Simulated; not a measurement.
System: SiC.

Computed with an electronic-structure code: relaxed lattice of one prototype by several density functionals, zero stress, symmetry kept, spin-unpolarised plane waves.

prototype zincblende; atoms in cell 2; periodic directions 3.

Predict the volume per atom by functional. The cases: PBEsol; PBE; LDA; HSE06; r2SCAN.

The least value, 10.141 Å³, is that of LDA, and the largest, 10.500 Å³, that of PBE.

```json
{"functional": "PBEsol", "volume per atom (Å³)": "10.338", "lattice constant a (Å)": "4.357"}
{"functional": "PBE", "volume per atom (Å³)": "10.500", "lattice constant a (Å)": "4.380"}
{"functional": "LDA", "volume per atom (Å³)": "10.141", "lattice constant a (Å)": "4.329"}
{"functional": "HSE06", "volume per atom (Å³)": "10.284", "lattice constant a (Å)": "4.349"}
{"functional": "r2SCAN", "volume per atom (Å³)": "10.332", "lattice constant a (Å)": "4.356"}
```

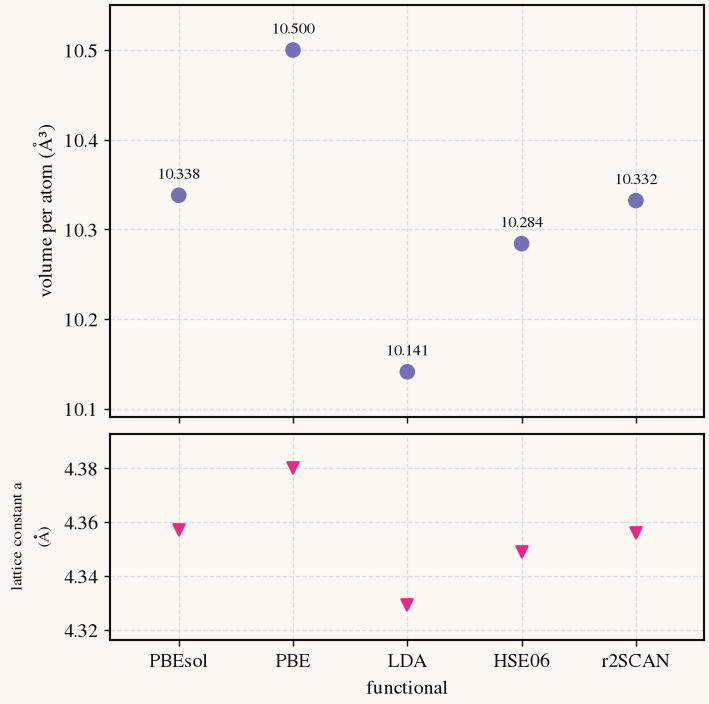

Timing: 5 timed runs behind this (inputs of 2 atoms) took 2.2 to 15 s of wall time each (median 3.9 s), on 4 threads of Arm Neoverse N1. The hosts were shared with other jobs. The program was a development build.
